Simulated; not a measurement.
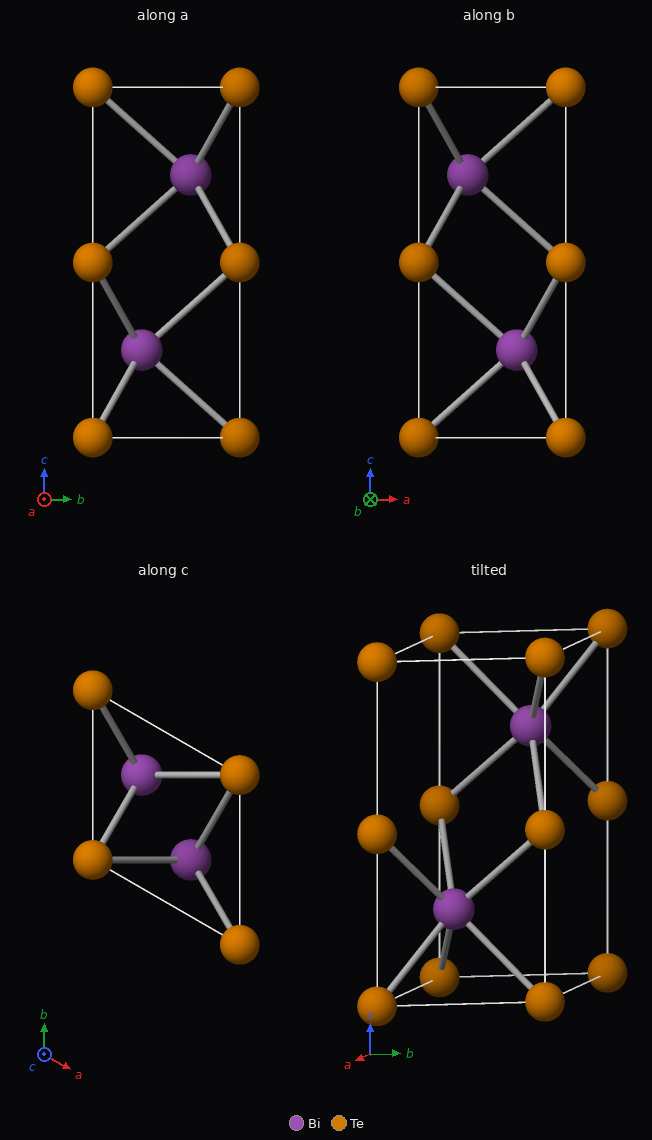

A ball-and-stick rendering, viewed along the a axis, along the b axis, along the c axis and slightly off an axis. The lines enclose the conventional unit cell; boundary atoms appear with their images.

Lattice parameters: a = 4.2062 Å, b = 4.2062 Å, c = 8.6790 Å, α = 90.000°, β = 90.000°, γ = 120.000°.

**Transcribe the picture into a CIF with its space group and independent sites.**

```cif
data_structure
_symmetry_space_group_name_H-M 'P 63/m m c'
_symmetry_Int_Tables_number 194
_cell_length_a 4.2062
_cell_length_b 4.2062
_cell_length_c 8.6790
_cell_angle_alpha 90.000
_cell_angle_beta 90.000
_cell_angle_gamma 120.000
_cell_volume 132.98
loop_
_atom_site_label
_atom_site_type_symbol
_atom_site_symmetry_multiplicity
_atom_site_Wyckoff_symbol
_atom_site_fract_x
_atom_site_fract_y
_atom_site_fract_z
_atom_site_occupancy
Bi1 Bi 2 d 0.3333 0.6667 0.7500 1
Te1 Te 2 a 0.0000 0.0000 0.0000 1
```

The model was built from a structure type filled with these elements by a generator (whether the compound takes this form wasn't checked). Atoms and cell were optimised with DFT PBE, scalar-relativistic, plane waves, PAW.

Run time: the PBE cell relaxation behind this (4 atoms in its input) took 3.8 min on one thread of Arm Neoverse V2, with a peak memory of 0.6 GiB. The command was `dft run input.yaml --threads 1 --pin off --max-ram 2560MiB --backend cpu --events-out ev --progress --plain --runs-dir out`. The host was shared with other jobs. The program was a development build.
